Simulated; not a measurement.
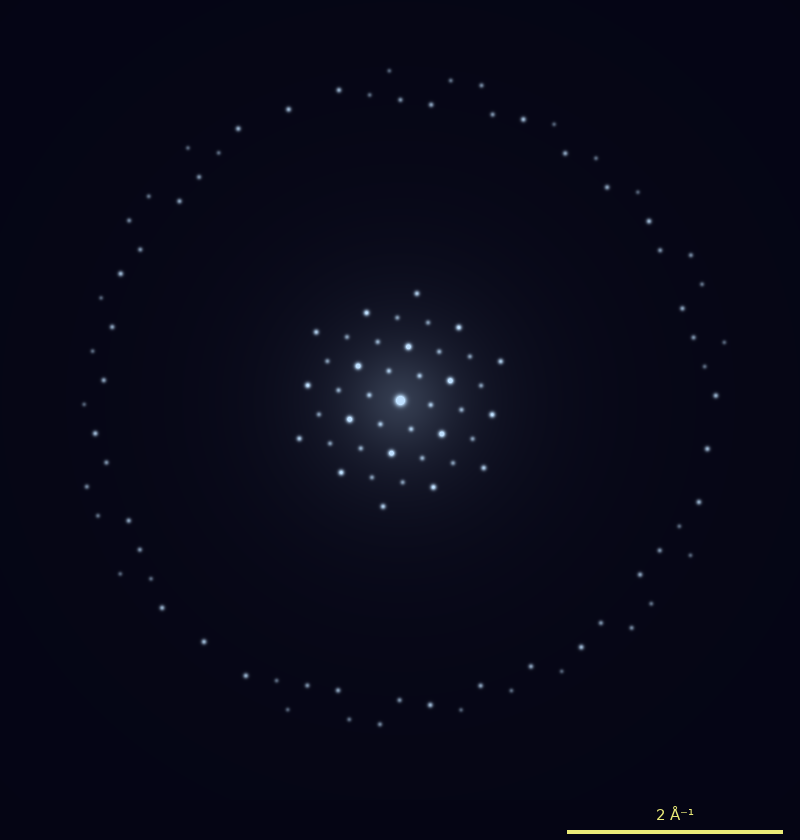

Wide-angle electron diffraction pattern, simulated kinematically at 120 kV (λ = 0.0335 Å, B = 0.2 Å², logarithmic intensity scale). The centre holds the zero-order Laue zone; the ring outside it is the first higher-order Laue zone that is excited.

Crystal: HfTe₂, space group P-3m1 (No. 164), a = 3.98 Å, c = 7.17 Å (hexagonal axes), zone axis [001]. Structure: the geometry relaxed with the program, DFT PBE, scalar-relativistic, plane waves, PAW; the starting structure was generated, so it need not be a known form of this composition.

**What radius does the first ring have, and which layer is it?**

The repeat along [001] is 7.171 Å. The first occupied layer is hu + kv + lw = 1, H = 1/7.171 = 0.1395 Å⁻¹ above the zero layer, and the ring has radius G ≈ (2H/λ)^½ = 2.88 Å⁻¹.

**What symmetry do the zero layer and the whole pattern have?**

Zero layer: 6mm. With the outer ring, and with Friedel's law holding in this kinematic picture: 3m.

A run of the PBE cell relaxation behind this (3 atoms in its input) took 17 s of wall time on 2 threads of AMD EPYC 9R45 (Zen 5), with a peak memory of 0.58 GiB. The host was shared, so the time is rough. The program was a development build.
